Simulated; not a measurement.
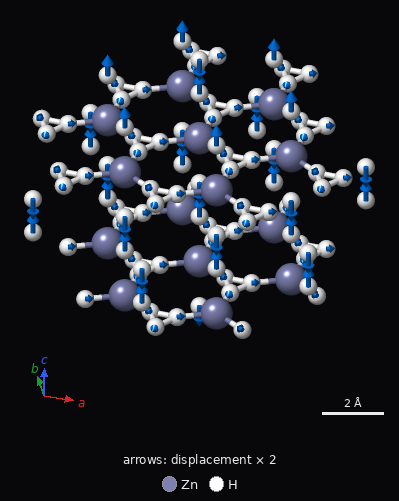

This is a relaxation of a crystal of ZnH5 (a generated structure, set up in P-6m2) (coarse preliminary run). The starting structure is drawn; blue arrows show the displacements (the part carried along by the change of the cell is left out), 2 times their true length.

A ball-and-stick model of the atoms within 5.8 Å of the atom that moves most (axes of the cell of the calculation), seen from a free direction.

Method: DFT PBE, scalar-relativistic, plane waves, PAW. Set-up: plane-wave cutoff 420 eV; k-point mesh 6 × 6 × 4; occupations gaussian; smearing width 0.1 eV; no spin polarisation; cell and atoms relaxed; force threshold 0.04 eV/Å; at most 70 steps.

### Describe the change and its energy.

The largest moves relative to the cell, 0.41 Å, are those of H atoms. Zn stays in place. The volume changes by +119.9 %, with a = b 3.223 → 4.357 Å (+35.2 %), c 4.834 → 5.817 Å (+20.3 %). Some distances before and after: H–H 0.926 → 1.498 Å, H–H 1.305 → 0.755 Å, H–Zn 1.326 → 1.650 Å. New near contacts form: H–H (1.31 → 0.75 Å). The space group stays P-6m2 (No. 187). The energy falls by 908 meV per atom in 12 accepted moves (14 points after the start). Largest force component: 1.6 eV/Å at the start, 0.021 eV/Å at the end. The pressure goes from 41.44 to 0.22 GPa. At 2 points the geometry stayed and the basis and grid were re-selected for the new cell (energy shift of 58.1 meV per atom at most each time). Cost: 50 s on 1 thread of Intel(R) Xeon(R) Processor @ 2.70GHz, on a shared host, peak memory 0.4 GiB.
